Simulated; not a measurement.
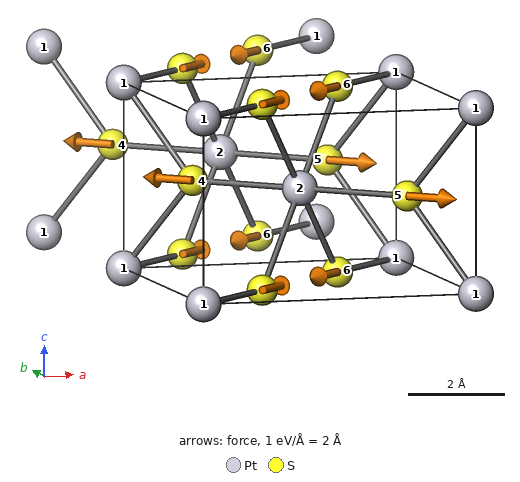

Starting geometry of crystalline PtS2 (built on the rutile type) with the computed forces as orange arrows. The picture is a ball-and-stick view of the cell of the calculation, repeated 1 × 2 × 1 with one cell outlined, seen slightly off an axis.

Computed with an electronic-structure code, DFT, PBE, plane waves, PAW.

Input
```yaml
crystal:
  lattice:
    - [5.9410573, 0.0, 0.0]
    - [0.0, 5.9410573, 0.0]
    - [0.0, 0.0, 3.921097818]
  atoms:
    - { symbol: Pt, position: [0.0, 0.0, 0.0] }
    - { symbol: Pt, position: [0.5, 0.5, 0.5] }
    - { symbol: S, position: [0.305, 0.305, 0.0] }
    - { symbol: S, position: [0.195, 0.805, 0.5] }
    - { symbol: S, position: [0.805, 0.195, 0.5] }
    - { symbol: S, position: [0.695, 0.695, 0.0] }
kpoints:
  mp_grid: { grid: [4, 4, 6] }
hamiltonian:
  xc: pbe
scf:
  occupations: { method: fermi_dirac, width: 0.02 }
relax:
  f_tol: 0.005
  cell: {}
```

Run as
```bash
dft run input.yaml --threads 2 --pin off --max-ram 20275MiB --backend cpu --events-out ev --progress --plain --runs-dir out
```

What follows when this structure is relaxed?

Answer. It isn't relaxed: the largest force vector, on S atoms, is 0.60 eV/Å. The atoms end up moving mostly along the starting forces (cosine between the two patterns 1.00). The largest moves relative to the cell, 0.036 Å, are those of S3, S4, S5 and S6. S3 goes along [1 1 0]. Pt stays in place. The drawn cell changes as follows: a = b 5.941 → 5.458 Å (−8.1 %), c 3.921 → 3.816 Å (−2.7 %); the volume changes by −17.9 %. Among the contacts that change: S3–S6 3.277 → 2.939 Å, Pt1–S3 2.563 → 2.390 Å, Pt2–S3 2.555 → 2.408 Å, Pt1–S4 2.555 → 2.408 Å. Bond angles that change, for instance: Pt2–S3–Pt2 100.2° → 104.8°, S4–Pt1–S4 100.2° → 104.8°, S4–Pt1–S5 79.8° → 75.2°. The space group stays P4_2/mnm (No. 136). After 5 accepted moves (6 points after the start) the energy has fallen by 218 meV per atom. The largest force component goes from 0.42 to 0.00014 eV/Å. Pressure: −13.85 GPa at the start and 0.01 GPa at the end. The SCF was repeated once at an unchanged geometry on a basis and grid sized afresh for the cell, which shifted the energy by 0.6 meV per atom at most.

Time and hardware: the PBE relaxation behind this (6 atoms in its input) needed 12 s on 2 threads of AMD EPYC 7R13 (Zen 3), with a peak memory of 0.65 GiB. The host was shared, and the program was a development build.
